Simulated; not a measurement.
**ZrS2: one change and its effect**

System: ZrS2 (R3m, 3 atoms in the cell).
Method of run A: DFT, PBE, plane waves, PAW, no spin polarisation.

The structure was built on a prototype by a generator. The geometry comes from this level: r2scan-rvv10. Text and figures count atoms from 1; the logs count them from 0 in places.

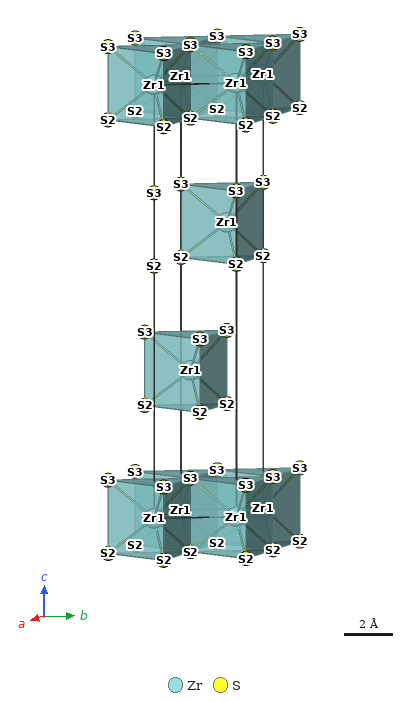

Figure 1. The input geometry (polyhedral view of the cell 3 times as large as that of the calculation, set on its symmetry axes, seen at an oblique angle; polyhedra are completed across the faces of the cell; atoms are numbered from 1 in the order of the input).

Input, run A:
```yaml
crystal:
  lattice:
    - [1.7823799397, 1.029057538, 6.1727897407]
    - [-1.7823799397, 1.029057538, 6.1727897407]
    - [0.0, -2.058115076, 6.1727897407]
  atoms:
    - { symbol: Zr, position: [-0.0001166495, -0.0001166495, -0.0001166495] }
    - { symbol: S, position: [0.4178923885, 0.4178923885, 0.4178923885] }
    - { symbol: S, position: [0.2488909276, 0.2488909276, 0.2488909276] }
kpoints:
  mp_grid: { grid: [8, 8, 8] }
  band_path:
    path:
      - [0.0, 0.0, 0.0]
      - [-0.5, -0.5, -0.5]
      - [-0.5, -0.1851945194, -0.8148054806]
      - [-0.1851945194, 0.1851945194, -0.5]
      - [0.0, 0.0, -0.5]
      - [0.0, 0.3425972597, -0.3425972597]
      - [-0.3425972597, 0.0, -0.6574027403]
      - [-0.5, 0.0, -0.5]
      - [0.223958, 0.223958, -0.416667]
      - [0.0, 0.0, -0.35]
    npoints: 1
hamiltonian:
  xc: pbe
scf:
  occupations: { method: fixed }
  n_extra_bands: 4
output:
  forces: true
  stress: true
  eigenvalues: true
```

Launched with:
```bash
dft run input.yaml --threads 2 --pin off --max-ram 2764MiB --backend cpu --events-out ev --progress --plain --runs-dir out
```

Hardware: 2 threads of Arm Neoverse V1, 24 GiB of memory available, shared host.

Output, shortened to warnings, some set-up lines, iterations and results (run A):
```
Basis set: ecut = 420 eV, 1305 PW (Γ), FFT grids on a1−a3, a2−a3, a3, exchange–correlation on 48×48×90 points (8 copies of the dense FFT grid, shifted against one another)
Symmetry: 6 space group operations
k-points: 65 of 512 (time reversal used)
Initial density: superposition of atomic densities (neutral atoms: chi_scale 0, normalization atom), corrected by the library's trained network
[...]
SCF iter   1: F=—  HF=-5992.052730 eV  |F-HF|=—  |Δ(HF+E_count)|=         —  Δρ=5.05e-3  dr2=1.91e-2  ethr=1.77e-3  ⟨swp⟩=5.0  Hψ=5090  notcnv=0  defer=102
SCF iter   2: F=—  HF=-5992.057098 eV  |F-HF|=—  |Δ(HF+E_count)|=   4.37e-3  Δρ=4.05e-3  dr2=2.60e-2  ethr=7.96e-5  ⟨swp⟩=3.2  Hψ=2277  notcnv=0  defer=124
SCF iter   3: F=—  HF=-5992.054146 eV  |F-HF|=—  |Δ(HF+E_count)|=   2.95e-3  Δρ=1.84e-3  dr2=4.35e-3  ethr=7.96e-5  ⟨swp⟩=2.1  Hψ=1574  notcnv=0  defer=125
SCF iter   4: F=—  HF=-5992.054345 eV  |F-HF|=—  |Δ(HF+E_count)|=   2.00e-4  Δρ=7.53e-4  dr2=2.95e-4  ethr=1.81e-5  ⟨swp⟩=2.0  Hψ=1414  notcnv=0  defer=125
SCF iter   5: F=—  HF=-5992.054563 eV  |F-HF|=—  |Δ(HF+E_count)|=   2.18e-4  Δρ=2.45e-4  dr2=7.57e-5  ethr=1.23e-6  ⟨swp⟩=2.0  Hψ=1552  notcnv=0  defer=125
SCF iter   6: F=—  HF=-5992.054468 eV  |F-HF|=—  |Δ(HF+E_count)|=   9.51e-5  Δρ=8.53e-5  dr2=3.10e-6  ethr=3.15e-7  ⟨swp⟩=2.3  Hψ=1393  notcnv=0
SCF iter   7: F=—  HF=-5992.054471 eV  |F-HF|=—  |Δ(HF+E_count)|=   3.53e-6  Δρ=1.62e-5  dr2=1.15e-7  ethr=1.29e-8  ⟨swp⟩=2.1  Hψ=1584  notcnv=0
SCF iter   8: F=-5992.054472 eV  HF=-5992.054472 eV  |F-HF|=7.17e-9  |Δ(HF+E_count)|=   1.87e-7  Δρ=3.46e-6  dr2=4.63e-9  ethr=4.17e-10  ⟨swp⟩=6.3  Hψ=5134  notcnv=0
SCF 1 converged in 8 iterations: F = -5992.054472 eV  dr2 = 4.63e-9
NSCF: frozen V_eff on 10 k-points
SCF converged after 8 iterations
Free energy (F): -5992.054472 eV
Harris-Foulkes:  -5992.054472 eV  (|F-HF|=7.17e-9)
Internal energy: -5992.054472 eV  (E = F + TS)
E sigma→0 (E₀):  -5992.054472 eV
Fermi energy:    7.551479 eV
--- Per-component energies (eV) ---
  E_band       = -162.053455
  E_kinetic    = 546.999502
  E_local      = -1325.319132  (includes V_loc(G=0)·N_el)
  E_nonlocal   = 135.333476
  E_hartree    = 468.624644
  E_xc         = -356.751810
  E_vxc        = -366.840093  (∫ρ·V_xc dr)
  E_paw        = -4154.029190  (= ΣΔE_a)
  E_vpaw       = -89.476900  (= ΣTr[D̂ρ^β])
  E_aug_tail   = 0.000028  (compensation charges beyond the density's cutoff)
  E_ewald      = -1306.911989
  E_smearing   = -0.000000  (= −TS)
  E_closure    = 0.000000  (closes the sum)
  Σ components = -5992.054472   (vs F -5992.054472, Δ=0.00e0)
--- Forces (eV/Å), atoms counted from 1 ---
  atom   1  Zr     0.00000000    -0.00000000    -0.00695419
  atom   2  S      0.00000000    -0.00000000     0.05179963
  atom   3  S      0.00000000    -0.00000000    -0.04486198
  max |Σ_I F_I| component: 1.65e-5 eV/Å
--- Stress (GPa, compression-positive) ---
        1.031182       0.000000      -0.000000
        0.000000       1.031182      -0.000000
        0.000000      -0.000000       2.055490
  P = ⅓ Tr σ = 1.3726 GPa (13.726 kbar)
```

The input of run B differs as follows (lines with − go, lines with + come):
```diff
-  xc: pbe
+  xc: r2scan
```

How does run B compare with run A?

The total energies belong to different methods, so their difference says nothing on which is more stable or more accurate. The gap on the mesh goes from 0.19 to 0.46 eV. The pressure goes from 1.37 to 0.88 GPa. The functional changes from PBE to r2SCAN. The number of SCF iterations is the same. The default cutoff goes from 420 to 500 eV with the change. The plane waves at Γ go from 1305 to 1733. On the same kind of shared host run B took about 2.2 times as long.

Output, shortened to warnings, some set-up lines, iterations and results (run B):
```
Basis set: ecut = 500 eV, 1733 PW (Γ), FFT grids on a1−a3, a2−a3, a3, exchange–correlation on 108×108×192 points (64 copies of the dense FFT grid, shifted against one another)
Symmetry: 6 space group operations
k-points: 65 of 512 (time reversal used)
Initial density: superposition of atomic densities (neutral atoms: chi_scale 0, normalization atom), corrected by the library's trained network
[...]
SCF iter   1: F=—  HF=-6011.377114 eV  |F-HF|=—  |Δ(HF+E_count)|=         —  Δρ=1.08e-2  dr2=1.94e-1  dr2_τ=3.83e-2  ethr=1.77e-3  ⟨swp⟩=5.0  Hψ=5194  notcnv=0  defer=100
SCF iter   2: F=—  HF=-6011.447075 eV  |F-HF|=—  |Δ(HF+E_count)|=   7.00e-2  Δρ=1.18e-2  dr2=3.03e-1  dr2_τ=1.92e-2  ethr=8.08e-4  ⟨swp⟩=3.9  Hψ=2577  notcnv=0  defer=113
SCF iter   3: F=—  HF=-6011.393182 eV  |F-HF|=—  |Δ(HF+E_count)|=   5.39e-2  Δρ=3.89e-3  dr2=5.44e-3  dr2_τ=2.44e-4  ethr=8.08e-4  ⟨swp⟩=2.0  Hψ=1519  notcnv=0  defer=110
SCF iter   4: F=—  HF=-6011.394402 eV  |F-HF|=—  |Δ(HF+E_count)|=   1.22e-3  Δρ=8.46e-4  dr2=8.65e-4  dr2_τ=2.44e-5  ethr=2.27e-5  ⟨swp⟩=2.4  Hψ=1713  notcnv=0  defer=124
SCF iter   5: F=—  HF=-6011.394375 eV  |F-HF|=—  |Δ(HF+E_count)|=   2.72e-5  Δρ=2.50e-4  dr2=8.83e-5  dr2_τ=4.07e-6  ethr=3.60e-6  ⟨swp⟩=2.2  Hψ=1550  notcnv=0  defer=128
SCF iter   6: F=—  HF=-6011.394364 eV  |F-HF|=—  |Δ(HF+E_count)|=   1.09e-5  Δρ=1.20e-4  dr2=1.02e-5  dr2_τ=5.76e-7  ethr=3.68e-7  ⟨swp⟩=2.1  Hψ=1466  notcnv=0  defer=31
SCF iter   7: F=—  HF=-6011.394366 eV  |F-HF|=—  |Δ(HF+E_count)|=   2.23e-6  Δρ=3.78e-5  dr2=6.49e-7  dr2_τ=3.94e-8  ethr=4.27e-8  ⟨swp⟩=2.4  Hψ=1543  notcnv=0  defer=29
SCF iter   8: F=-6011.394367 eV  HF=-6011.394367 eV  |F-HF|=4.58e-8  |Δ(HF+E_count)|=   4.41e-7  Δρ=1.01e-5  dr2=2.84e-8  dr2_τ=1.80e-9  ethr=4.17e-10  ⟨swp⟩=8.1  Hψ=5684  …
SCF 1 converged in 8 iterations: F = -6011.394367 eV  dr2 = 2.84e-8
NSCF: frozen V_eff on 10 k-points
SCF converged after 8 iterations
Free energy (F): -6011.394367 eV
Harris-Foulkes:  -6011.394367 eV  (|F-HF|=4.58e-8)
Internal energy: -6011.394367 eV  (E = F + TS)
E sigma→0 (E₀):  -6011.394367 eV
Fermi energy:    7.378408 eV
--- Per-component energies (eV) ---
  E_band       = -178.767593
  E_kinetic    = 545.899416
  E_local      = -1320.886807  (includes V_loc(G=0)·N_el)
  E_nonlocal   = 134.379364
  E_hartree    = 465.869833
  E_xc         = -340.124578
  E_vxc        = -401.025125  (∫ρ·V_xc dr)
  E_paw        = -4189.235343  (= ΣΔE_a)
  E_vpaw       = -90.084991  (= ΣTr[D̂ρ^β])
  E_aug_tail   = 0.000012  (compensation charges beyond the density's cutoff)
  E_vtau       = 21.211977  (kinetic-family band-sum trace: ∫τ·v_τ [+ j·A + Jᵃ·Aᵃ] dr)
  E_ewald      = -1306.911989
  E_core_change = -0.384275  (= ΣΔE_core)
  E_smearing   = -0.000000  (= −TS)
  E_closure    = -0.000000  (closes the sum)
  Σ components = -6011.394367   (vs F -6011.394367, Δ=0.00e0)
--- Forces (eV/Å), atoms counted from 1 ---
  atom   1  Zr     0.00000000    -0.00000000     0.00176056
  atom   2  S      0.00000000    -0.00000000    -0.04478943
  atom   3  S      0.00000000    -0.00000000     0.04304462
  max |Σ_I F_I| component: 1.58e-5 eV/Å
--- Stress (GPa, compression-positive) ---
        0.900338       0.000000       0.000000
        0.000000       0.900338      -0.000000
        0.000000      -0.000000       0.833793
  P = ⅓ Tr σ = 0.8782 GPa (8.782 kbar)
```

The two runs side by side:

| quantity | run A | run B |
| --- | --- | --- |
| outcome | converged | converged |
| free energy per atom (eV) | −1997.3515 | −2003.7981 |
| gap on the mesh (eV) | 0.19 | 0.46 |
| pressure (GPa) | 1.37 | 0.88 |
| largest force (eV/Å) | 0.052 | 0.045 |
| SCF iterations | 8 | 8 |
| irreducible k-points | 65 | 65 |
| plane waves at Γ | 1305 | 1733 |
| wall time (shared host) | 5.1 s | 12 s |
